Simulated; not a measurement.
## Ni: a changed input and its effect

System: Ni (P6₃/mmc, 4 atoms in the cell).
Method of run 1: DFT, RPBE, plane waves (420 eV) with PAW, scalar-relativistic, spin-polarised.

Text and figures count atoms from 1; the logs count them from 0 in places.

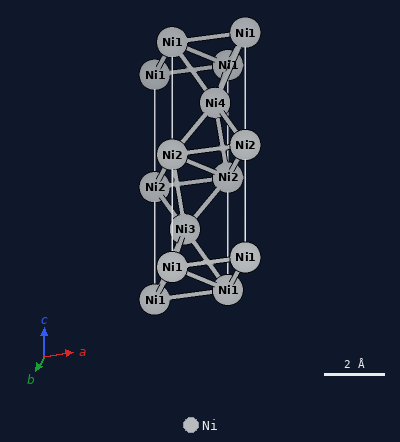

The structure as given in the input (ball-and-stick view of the cell of the calculation, seen at an oblique angle; atoms are numbered from 1 in the order of the input). Near neighbours in the crystal (not all of them lie inside the picture): Ni has 12 Ni at 2.58 Å.

### Input, run 1
```yaml
crystal:
  lattice:
    - [2.5779212992, 0.0, 0.0]
    - [-1.2889606496, 2.232545334, 0.0]
    - [0.0, 0.0, 8.4370345606]
  atoms:
    - { symbol: Ni, position: [0.0, 1.0, 1.0], spin: 0.702 }
    - { symbol: Ni, position: [0.0, 1.0, 0.5], spin: 0.702 }
    - { symbol: Ni, position: [0.3333333333, 0.6666666667, 0.25], spin: 0.71 }
    - { symbol: Ni, position: [0.6666666667, 0.3333333333, 0.75], spin: 0.71 }
hamiltonian:
  xc: rpbe
  pseudopotentials:
    kind: paw
    paw:
      Ni: "pseudopotentials/Ni.paw"
basis:
  ecutwfc: 420
  fft_grid_basis: typed
kpoints:
  mp_grid: { grid: [16, 16, 5], shift: [0, 0, 0] }
magnetization:
  spin_polarized: true
scf:
  occupations: { method: fermi_dirac, width: 0.05 }
  lower_state_search: "off"
output:
  stress: true
  write_density: true
  write_potential: true
  elf: true
  volumetric_format: npy
```

Hardware: 2 threads of an Arm (aarch64) CPU, shared host.

### Output, shortened to warnings, some set-up lines, iterations and results (run 1)
```
Basis set: ecut = 420 eV, 959 PW (Γ)
Symmetry: 24 space group operations
k-points: 90 of 1280
Initial density: superposition of atomic densities (chi_scale 0.1, normalization cell)
[...]
SCF iter   1: F=—  HF=-23378.832352 eV  |F-HF|=—  |Δ(HF+E_count)|=         —  Δρ=3.99e-2 (↑3.99e-2 ↓3.09e-2)  dr2=1.24e0  dr2_m=2.84e-2  M=2.430 μB ∫|m|=2.563 μB  β_m=0.30  …
SCF iter   2: F=—  HF=-23378.760398 eV  |F-HF|=—  |Δ(HF+E_count)|=   7.20e-2  Δρ=1.67e-2 (↑1.67e-2 ↓9.89e-3)  dr2=1.03e-1  dr2_m=3.88e-2  M=2.523 μB ∫|m|=2.704 μB  β_m=0.30  …
SCF iter   3: F=—  HF=-23378.774130 eV  |F-HF|=—  |Δ(HF+E_count)|=   1.37e-2  Δρ=1.86e-2 (↑1.47e-2 ↓1.86e-2)  dr2=2.66e-1  dr2_m=4.70e-2  M=2.534 μB ∫|m|=2.762 μB  β_m=0.30  …
SCF iter   4: F=—  HF=-23378.775596 eV  |F-HF|=—  |Δ(HF+E_count)|=   1.47e-3  Δρ=1.23e-2 (↑1.23e-2 ↓6.32e-3)  dr2=3.92e-2  dr2_m=2.58e-2  M=2.552 μB ∫|m|=2.818 μB  β_m=1.00  …
SCF iter   5: F=—  HF=-23378.753492 eV  |F-HF|=—  |Δ(HF+E_count)|=   2.21e-2  Δρ=7.68e-3 (↑2.29e-3 ↓7.68e-3)  dr2=1.60e-2  dr2_m=6.33e-3  M=2.576 μB ∫|m|=2.937 μB  β_m=1.00  …
[... 8 lines ...]
SCF iter  14: F=—  HF=-23378.786170 eV  |F-HF|=—  |Δ(HF+E_count)|=   2.75e-6  Δρ=9.31e-5 (↑5.28e-5 ↓9.31e-5)  dr2=5.96e-6  dr2_m=9.15e-7  M=2.760 μB ∫|m|=3.223 μB  β_m=0.58  …
SCF iter  15: F=—  HF=-23378.786172 eV  |F-HF|=—  |Δ(HF+E_count)|=   1.42e-6  Δρ=6.18e-5 (↑1.37e-5 ↓6.18e-5)  dr2=1.54e-6  dr2_m=3.08e-7  M=2.762 μB ∫|m|=3.225 μB  β_m=0.79  …
SCF iter  16: F=-23378.786172 eV  HF=-23378.786172 eV  |F-HF|=2.58e-8  |Δ(HF+E_count)|=   4.59e-7  Δρ=1.47e-5 (↑1.21e-5 ↓1.47e-5)  dr2=6.55e-8  dr2_m=5.44e-8  M=2.762 μB …
SCF iter  17: F=-23378.786172 eV  HF=-23378.786172 eV  |F-HF|=3.97e-9  |Δ(HF+E_count)|=   4.18e-8  Δρ=5.34e-6 (↑2.91e-6 ↓5.34e-6)  dr2=1.32e-8  dr2_m=1.42e-9  M=2.762 μB …
SCF 1 converged in 17 iterations: F = -23378.786172 eV  dr2 = 1.32e-8
SCF converged after 17 iterations
Magnetization: 2.7616 μB (37.3808 up, 34.6192 down)
Absolute magnetization: 3.2284 μB (∫|ρ↑−ρ↓|, with the PAW one-centre terms)
Spin contamination: 0.0438 ħ² per cell (⟨S²⟩ above its minimum at these occupations)
Per-site moments (μB) at R_I (Å): [(0.7344126851283207, 1.0633925359047138), (0.7344126851283208, 1.0633925359047138), (0.7421731700596882, 1.0633925359047138), (0.7421731700596882, 1.0633925359047138)]
Free energy (F): -23378.786172 eV
Harris-Foulkes:  -23378.786172 eV  (|F-HF|=3.97e-9)
Internal energy: -23378.717578 eV  (E = F + TS)
E sigma→0 (E₀):  -23378.751875 eV
Entropy (-TS):   -0.068594 eV (-17.149 meV/atom)
Fermi energy:    15.989186 eV
--- Per-component energies (eV) ---
  E_band       = -1283.999711
  E_kinetic    = 1119.583491
  E_local      = -14467.952048  (includes V_loc(G=0)·N_el)
  E_nonlocal   = 2547.524118
  E_hartree    = 6028.255571
  E_xc         = -334.922927
  E_vxc        = -430.983628  (∫ρ·V_xc dr)
  E_paw        = -6544.815474  (= ΣΔE_a)
  E_vpaw       = -2108.669030  (= ΣTr[D̂ρ^β])
  E_aug_tail   = 0.002077  (compensation charges beyond the density's cutoff)
  E_ewald      = -11726.215005
  E_core_change = -0.177381  (= ΣΔE_core)
  E_smearing   = -0.068594  (= −TS)
  E_closure    = 0.000000  (closes the sum)
  Σ components = -23378.786172   (vs F -23378.786172, Δ=0.00e0)
--- Stress (GPa, compression-positive) ---
      -11.395579      -0.000000      -0.000000
        0.000000     -11.395579       0.000000
       -0.000000       0.000000     -11.364225
  P = ⅓ Tr σ = -11.3851 GPa (-113.851 kbar)
```

The input of run 2 differs as follows (lines with − go, lines with + come):
```diff
-    - [2.5779212992, 0.0, 0.0]
-    - [-1.2889606496, 2.232545334, 0.0]
-    - [0.0, 0.0, 8.4370345606]
+    - [2.4437550864, 0.0, 0.0]
+    - [-1.2218775432, 2.1163539855, 0.0]
+    - [0.0, 0.0, 7.9979346649]
```

How does run 2 compare with run 1?

With the same functional and potentials, run 2 lies 10.3 meV per atom higher. The net moment of the cell goes from 2.76 to 2.43 μB. The pressure goes from −11.39 to 17.85 GPa. The volume per atom goes from 12.14 to 10.34 Å³. The number of SCF iterations is the same. The plane waves at Γ go from 959 to 777.

### Output, shortened to warnings, some set-up lines, iterations and results (run 2)
```
Basis set: ecut = 420 eV, 777 PW (Γ)
Symmetry: 24 space group operations
k-points: 90 of 1280
Initial density: superposition of atomic densities (chi_scale 0.1, normalization cell)
[...]
SCF iter   1: F=—  HF=-23378.668962 eV  |F-HF|=—  |Δ(HF+E_count)|=         —  Δρ=2.11e-2 (↑2.11e-2 ↓1.67e-2)  dr2=1.80e-1  dr2_m=2.74e-2  M=2.387 μB ∫|m|=2.497 μB  β_m=0.30  …
SCF iter   2: F=—  HF=-23378.697628 eV  |F-HF|=—  |Δ(HF+E_count)|=   2.87e-2  Δρ=1.32e-2 (↑1.32e-2 ↓1.06e-2)  dr2=5.17e-2  dr2_m=1.99e-2  M=2.392 μB ∫|m|=2.548 μB  β_m=0.30  …
SCF iter   3: F=—  HF=-23378.722241 eV  |F-HF|=—  |Δ(HF+E_count)|=   2.46e-2  Δρ=1.53e-2 (↑1.04e-2 ↓1.53e-2)  dr2=1.41e-1  dr2_m=2.15e-2  M=2.387 μB ∫|m|=2.581 μB  β_m=0.30  …
SCF iter   4: F=—  HF=-23378.729709 eV  |F-HF|=—  |Δ(HF+E_count)|=   7.47e-3  Δρ=7.58e-3 (↑7.58e-3 ↓5.29e-3)  dr2=1.12e-2  dr2_m=1.04e-2  M=2.388 μB ∫|m|=2.614 μB  β_m=0.30  …
SCF iter   5: F=—  HF=-23378.732768 eV  |F-HF|=—  |Δ(HF+E_count)|=   3.06e-3  Δρ=4.70e-3 (↑4.70e-3 ↓4.59e-3)  dr2=1.30e-3  dr2_m=7.68e-3  M=2.389 μB ∫|m|=2.641 μB  β_m=0.30  …
[... 8 lines ...]
SCF iter  14: F=—  HF=-23378.745032 eV  |F-HF|=—  |Δ(HF+E_count)|=   4.25e-6  Δρ=6.41e-5 (↑6.41e-5 ↓4.85e-5)  dr2=2.71e-6  dr2_m=1.52e-7  M=2.427 μB ∫|m|=2.798 μB  β_m=0.59  …
SCF iter  15: F=—  HF=-23378.745032 eV  |F-HF|=—  |Δ(HF+E_count)|=   5.16e-7  Δρ=2.82e-5 (↑2.82e-5 ↓1.78e-5)  dr2=4.65e-7  dr2_m=4.35e-8  M=2.427 μB ∫|m|=2.799 μB  β_m=0.74  …
SCF iter  16: F=-23378.745032 eV  HF=-23378.745032 eV  |F-HF|=2.05e-8  |Δ(HF+E_count)|=   4.74e-9  Δρ=1.38e-5 (↑4.83e-6 ↓1.38e-5)  dr2=6.84e-8  dr2_m=9.67e-9  M=2.428 μB …
SCF iter  17: F=-23378.745032 eV  HF=-23378.745032 eV  |F-HF|=1.16e-8  |Δ(HF+E_count)|=   2.37e-8  Δρ=5.64e-6 (↑2.60e-6 ↓5.64e-6)  dr2=1.34e-8  dr2_m=1.31e-9  M=2.428 μB …
SCF 1 converged in 17 iterations: F = -23378.745032 eV  dr2 = 1.34e-8
SCF converged after 17 iterations
an eigenvalue changed by more than its tolerance at an iteration that met the thresholds in force, so the SCF went on 1 time: the last check found none over its tolerance
Magnetization: 2.4276 μB (37.2138 up, 34.7862 down)
Absolute magnetization: 2.8026 μB (∫|ρ↑−ρ↓|, with the PAW one-centre terms)
Spin contamination: 0.0276 ħ² per cell (⟨S²⟩ above its minimum at these occupations)
Per-site moments (μB) at R_I (Å): [(0.6389615918439743, 1.0080489731519469), (0.6389615918439746, 1.0080489731519469), (0.6541434194730261, 1.0080489731519469), (0.6541434194730262, 1.0080489731519469)]
Free energy (F): -23378.745032 eV
Harris-Foulkes:  -23378.745032 eV  (|F-HF|=1.16e-8)
Internal energy: -23378.688727 eV  (E = F + TS)
E sigma→0 (E₀):  -23378.716879 eV
Entropy (-TS):   -0.056305 eV (-14.076 meV/atom)
Fermi energy:    19.530818 eV
--- Per-component energies (eV) ---
  E_band       = -1051.889676
  E_kinetic    = 1131.867077
  E_local      = -13414.187494  (includes V_loc(G=0)·N_el)
  E_nonlocal   = 2540.010978
  E_hartree    = 5613.065216
  E_xc         = -341.285921
  E_vxc        = -439.787142  (∫ρ·V_xc dr)
  E_paw        = -6537.979677  (= ΣΔE_a)
  E_vpaw       = -2095.940314  (= ΣTr[D̂ρ^β])
  E_aug_tail   = 0.002158  (compensation charges beyond the density's cutoff)
  E_ewald      = -12370.003683
  E_core_change = -0.177381  (= ΣΔE_core)
  E_smearing   = -0.056305  (= −TS)
  E_closure    = 0.000000  (closes the sum)
  Σ components = -23378.745032   (vs F -23378.745032, Δ=0.00e0)
--- Stress (GPa, compression-positive) ---
       17.618816       0.000000      -0.000000
        0.000000      17.618816       0.000000
       -0.000000       0.000000      18.303230
  P = ⅓ Tr σ = 17.8470 GPa (178.470 kbar)
```

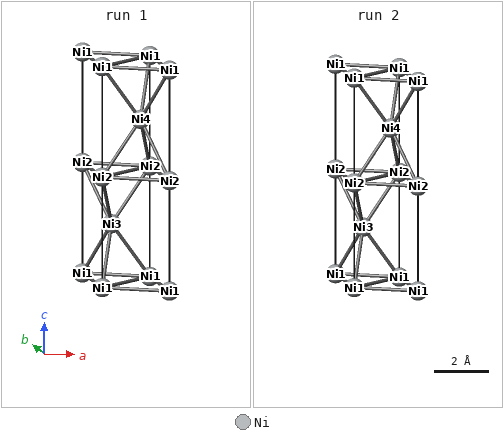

The two input geometries at one scale (ball-and-stick view of the cell of the calculation, seen slightly off an axis). The atoms keep their places relative to the cell (all moves are under 0.005 Å). The volume changes by −14.8 %, with a = b 2.578 → 2.444 Å (−5.2 %), c 8.437 → 7.998 Å (−5.2 %). Among the contacts that change: Ni1–Ni3 2.582 → 2.447 Å, Ni1–Ni1 2.578 → 2.444 Å.

### The two runs side by side

| quantity | run 1 | run 2 |
| --- | --- | --- |
| outcome | converged | converged |
| free energy per atom (eV) | −5844.6965 | −5844.6863 |
| energy per atom, smearing taken to zero (eV) | −5844.6880 | −5844.6792 |
| net moment of the cell (μB) | 2.76 | 2.43 |
| absolute moment of the cell (μB) | 3.23 | 2.80 |
| pressure (GPa) | −11.39 | 17.85 |
| volume per atom (Å³) | 12.14 | 10.34 |
| SCF iterations | 17 | 17 |
| irreducible k-points | 90 | 90 |
| plane waves at Γ | 959 | 777 |
| wall time (shared host) | 21 s | 20 s |

For run 1: The cell is under a tension of 11.4 GPa at this level, so it is not at its volume of zero pressure. For run 2: The cell is under a pressure of 17.8 GPa at this level, so it is not at its volume of zero pressure.
